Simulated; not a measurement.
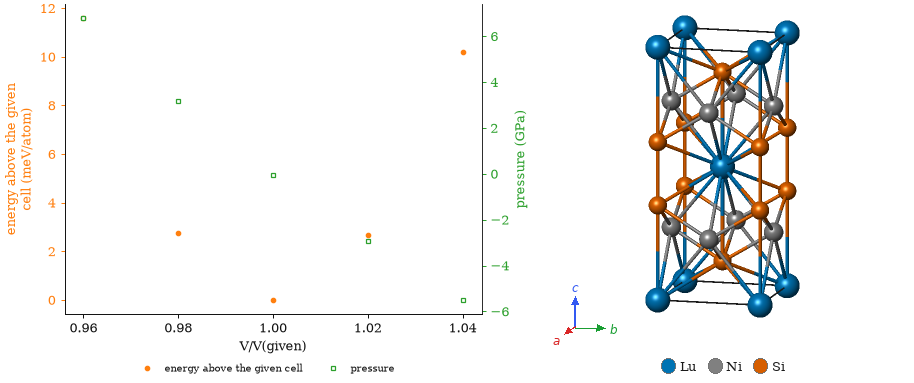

The picture above shows the energy above the given cell and pressure against V/V(given) for LuSi₂Ni₂, space group I4/mmm (No. 139) (cell built by us, not taken from a database). The conventional cell is drawn beside the plot.

Cell as given: a = 5.465 Å, b = 5.465 Å, c = 5.465 Å, α = 138.38°, β = 138.38°, γ = 60.32°; 5 atoms.

Calculation: plane-wave density functional theory, PAW datasets, Gaussian smearing 0.05 eV: equation of state, the given zero-pressure cell scaled in volume with shape and atoms relaxed (as far as symmetry leaves them free). Level: r2SCAN, collinear spin. The state reached is without moments.

- exact exchange fraction: 0
- fraction rule: fixed
- exchange screening: 0 1/Å
- wave cutoff: 500 eV
- k mesh: 8×8×8

V(given) is 14.25 Å³/atom.

Q: Where is the energy above the given cell lowest, and are there other minima?

A: The lowest computed point is at V/V(given) 1.00 (0.00 meV/atom), and no other minimum shows.

Q: What does the pressure do across the range?

A: It falls from 6.78 GPa at V/V(given) 0.96 to −5.50 GPa at 1.04, and changes sign near 1.00.

Keep in mind: no spin-orbit coupling, which matters for these elements; in some of the runs the starting moments died away.

The computed values:

```json
{"V/V(given)": "0.96", "energy above the given cell (meV/atom)": "11.58", "pressure (GPa)": "6.78"}
{"V/V(given)": "0.98", "energy above the given cell (meV/atom)": "2.76", "pressure (GPa)": "3.20"}
{"V/V(given)": "1.00", "energy above the given cell (meV/atom)": "0.00", "pressure (GPa)": "-0.03"}
{"V/V(given)": "1.02", "energy above the given cell (meV/atom)": "2.68", "pressure (GPa)": "-2.91"}
{"V/V(given)": "1.04", "energy above the given cell (meV/atom)": "10.21", "pressure (GPa)": "-5.50"}
```

Time and hardware: 5 of the runs behind this (r2SCAN fixed-volume relaxation; inputs of 5 atoms) needed 2 to 2.4 min of wall time each (median 2.2 min), on 8 threads of AMD EPYC (Zen 3). Launch command: `dft run input.yaml --threads 8 --pin off --max-ram 12288MiB --backend cpu --events-out ev --progress --plain --runs-dir out`. The hosts were shared, so the times are rough. The program was a development build.
